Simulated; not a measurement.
Be

The calculation's input:

```
crystal:
  lattice:
    - [2.1915002847, 0.0, 0.0]
    - [0.0, 2.1915002847, 0.0]
    - [0.0, 0.0, 2.1915002847]
  atoms:
    - { symbol: Be, position: [0.0, 0.0, 0.0] }
hamiltonian:
  xc: rpbe
  pseudopotentials:
    kind: paw
    paw:
      Be: "pseudopotentials/Be.paw"
basis:
  ecutwfc: 420
  fft_grid_basis: typed
kpoints:
  mp_grid: { grid: [16, 16, 16], shift: [0, 0, 0] }
magnetization:
  spin_polarized: false
scf:
  occupations: { method: fermi_dirac, width: 0.1 }
  lower_state_search: "off"
output:
  stress: true
  write_density: true
  write_potential: true
  elf: true
  volumetric_format: npy
```

Command:

```sh
dft run input.yaml --threads 2 --pin off --max-ram 5120MiB --backend cpu --events-out ev --progress --plain --runs-dir out
```

Below, planes, directions and counts refer to the conventional cell (a = 2.19 Å, b = 2.19 Å, c = 2.19 Å, α = 90.00°, β = 90.00°, γ = 90.00°).

Space group Pm-3m; set up as Be, simple cubic; a generated structure, not necessarily the stable one; a base cell at its own volume.

These are results of an electronic-structure code, DFT, RPBE, plane waves (420 eV) with PAW, scalar-relativistic, not measurements.

The density is the valence pseudo-density of a PAW calculation; it isn't the true density close to the nuclei.

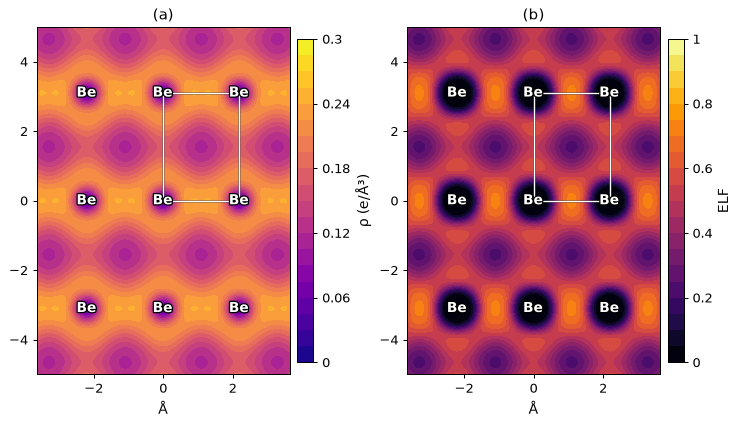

Figure 1. (a) valence electron density; (b) ELF on the (110) plane of the conventional cell.

What do the fields say about this system?

Answer. The section cuts through Be sites.
Be–Be (2.19 Å): ρ is about 0.24 e/Å³ halfway; the ELF peaks at about 0.70 between the atoms.
Between the atoms the lowest density in this plane is 0.12 e/Å³.

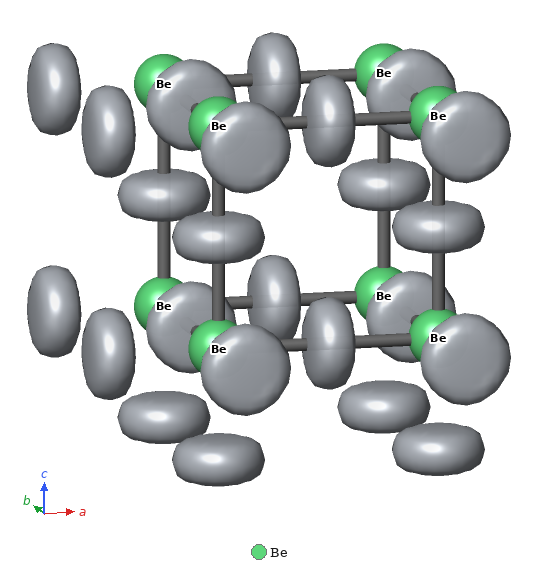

Figure 2. Isosurface of the ELF at 0.65 (grey), seen slightly off an axis. Core shells and regions of very low density are left out. Sticks mark near contacts.

Identify the bonds, lone pairs and shells in this picture.

Answer. The surface consists of three regions between bonded Be–Be atoms, counted in one cell of 1 atoms. Regions shared between cells count once.

Does the calculation make it a metal, or give it a gap?

Answer. It is metallic or semimetallic at this level of theory: no gap opens.

Time and hardware: the RPBE equation of state behind this took 0.68 s of wall time on 2 threads of Arm Neoverse V1. The host was shared, so the time is rough. The program was a development build.
